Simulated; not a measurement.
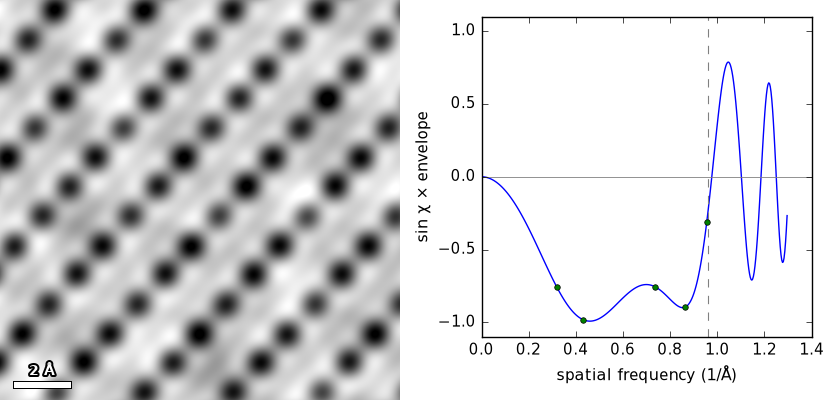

HRTEM-like image of Hf2Pd (I4/mmm, No. 139) along [111]. Simulated in the weak-phase-object approximation with neutral-atom potentials: 200 kV, Cs = 40 µm, defocus −120 Å (negative is underfocus), defocus spread 8 Å, aperture 0.96 1/Å. The speckle of an amorphous layer was added. Structure: coordinates from a relaxation with DFT, PAW plane waves, pbe, spin-orbit; the starting structure was generated, so it need not be a known form of this composition.

The plot gives the contrast transfer function, the aperture (dashed) and the crystal's spatial frequencies that carry visible contrast (dots).

### Do the atom columns appear dark or bright, and why?

Dark. With positive Cs and underfocus sin χ is negative over the pass band, so the strongest columns (Hf) come out darker than the background.

### What point resolution do these settings give, and which lattice spacings pass?

About 1.0 Å (0.66 |Cs|^(1/4) λ^(3/4) with λ = 0.0251 Å). The spacings that carry visible contrast are {101} at 3.14 Å, {110} at 2.32 Å, {213} at 1.36 Å, {220} at 1.16 Å, {303} at 1.05 Å.

Time and hardware: the run behind this (3 atoms in its input) took 2.5 min of wall time on 2 threads of Arm Neoverse V1. The command was `dft run input.yaml --threads 2 --pin off --max-ram 3584MiB --backend cpu --events-out ev --progress --plain --runs-dir out`. The host was shared with other jobs. The program was a development build.
